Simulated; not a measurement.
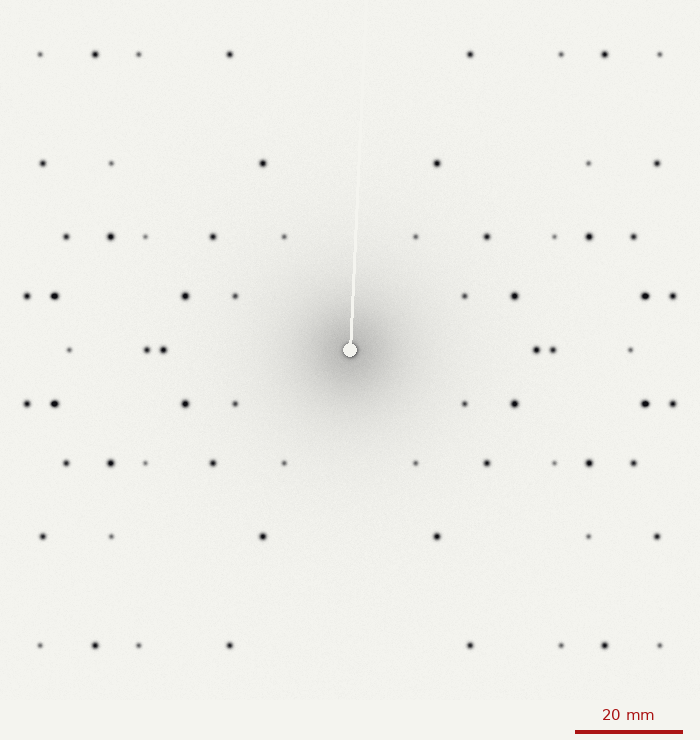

Simulated X-ray rotation photograph: Co Kα radiation (λ = 1.7902 Å), cylindrical film of radius 57.3 mm unrolled, rotation axis vertical and normal to the beam, kinematic intensities without Lorentz or polarisation factors, the film spanning ±63° about the beam; spots down to d = 1.60 Å.

### Measure the layer lines and find the identity period along the axis.

The first layer line lies 10.1 mm from the equator, so tan ν = 0.177, sin ν = 0.174 and the period is λ/sin ν = 10.28 Å. Further lines follow at 21.3, 35.1, 55.6 mm.

The crystal is KBrO3, space group R3m (No. 160), a = 5.936 Å, c = 8.205 Å (hexagonal axes). Structure: the input geometry of an electronic-structure calculation (not necessarily at equilibrium); the starting structure was generated, so it need not be a known form of this composition.

### About which axis was it rotated?

About [210] (or an equivalent direction), whose length in the conventional cell is 10.281 Å. The period alone comes close to that of [101] as well.
